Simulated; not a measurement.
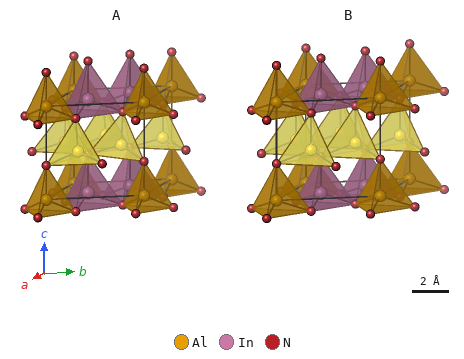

Two geometries of crystalline Al2InN3 (a generated structure, set up in P31m) (coarse preliminary run), drawn at one scale. One is the start of a relaxation, the other its converged end. Style: polyhedral. Shown: the cell of the calculation, slightly off an axis.

Level of theory: DFT PBE, scalar-relativistic, plane waves, PAW. Settings: plane-wave cutoff 420 eV; k-point mesh 3 × 3 × 4; occupations gaussian; smearing width 0.1 eV; no spin polarisation; cell and atoms relaxed; force threshold 0.04 eV/Å; at most 70 steps.

Q: Which one is relaxed?

A: Structure A is the relaxed one. The energy falls by 3.488 eV per cell of the calculation in 4 accepted moves (5 points after the start). Largest force component: 2.9 eV/Å at the start, 0.013 eV/Å at the end. The pressure goes from −17.00 to −0.31 GPa. At 1 point the geometry stayed and the basis and grid were re-selected for the new cell (energy shift of 30.0 meV per cell of the calculation at most each time). The largest moves relative to the cell, 0.21 Å, are those of N atoms. Largest moves by element: N 0.21 Å, Al 0.05 Å, In 0.01 Å. The volume changes by −15.6 %, with a = b 6.013 → 5.668 Å (−5.7 %), c 5.595 → 5.311 Å (−5.1 %). Near-neighbour distances that change, for instance: Al–N 2.123 → 1.863 Å, Al–N 2.098 → 1.893 Å, Al–N 2.123 → 1.971 Å, Al–N 2.098 → 1.952 Å. Among the angles between lasting bonds that change: In–N–In 109.7° → 100.6°, Al–N–Al 109.2° → 117.5°, Al–N–In 109.2° → 103.9°. The space group stays P31m (No. 157). The run took 99 s on 1 thread of Intel(R) Xeon(R) Processor @ 2.50GHz (Skylake/Cascade Lake) (shared host), peak memory 0.44 GiB.
